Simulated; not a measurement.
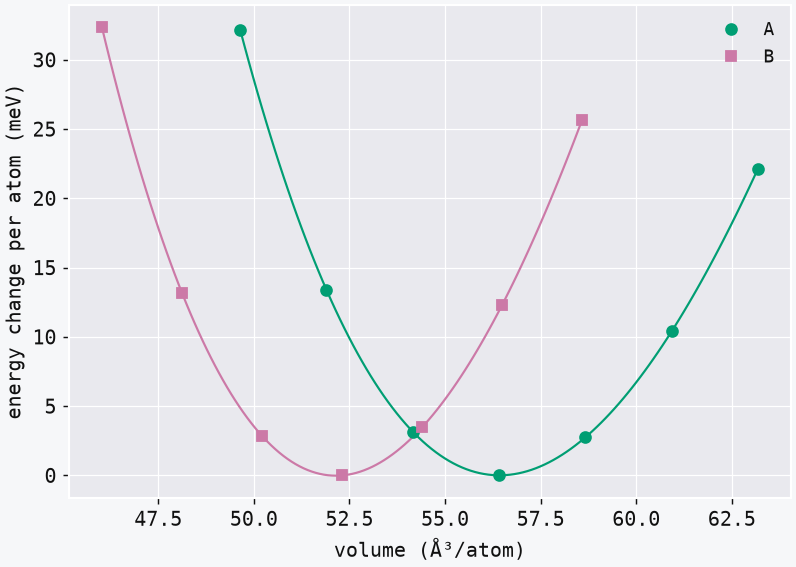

The figure compares two calculations of the energy against volume, each curve from its own zero. The first is for Sr, space group P6_3/mmc (No. 194).

The cell holds 4 atoms.

Calculation: plane-wave DFT, scalar-relativistic PAW made under PBE with cores redone for the functional, no dispersion; the given relaxed cell is scaled uniformly, energy at zero smearing counts from the unscaled cell, pressure at the given Fermi-Dirac smearing is positive in compression. Level: BLYP, no spin polarisation.

- wave cutoff: 420 eV
- smearing width: 0.1 eV
- k mesh: 10×10×3

In the second, the level changes from BLYP to PBEsol, each curve being scaled from that level's own relaxed cell.

> Which of A and B is the second calculation, and what did the change do?

B. The equilibrium volume falls from 56.42 to 52.15 Å³/atom (−7.6 %) and the bulk modulus rises from 10.4 to 12.2 GPa (+17 %).

V0 and the bulk modulus come from third-order Birch–Murnaghan fits.

Wall times with 4 atoms in the input: PBEsol equation of state (7 runs), 1.8 to 2.9 s each; BLYP equation of state (7 runs), 2 to 4.4 s each. They ran on 2 threads of Intel Xeon 6975P-C (Granite Rapids). Each time covers all that its run computed. The hosts were shared, so the times are rough. The program was a development build.
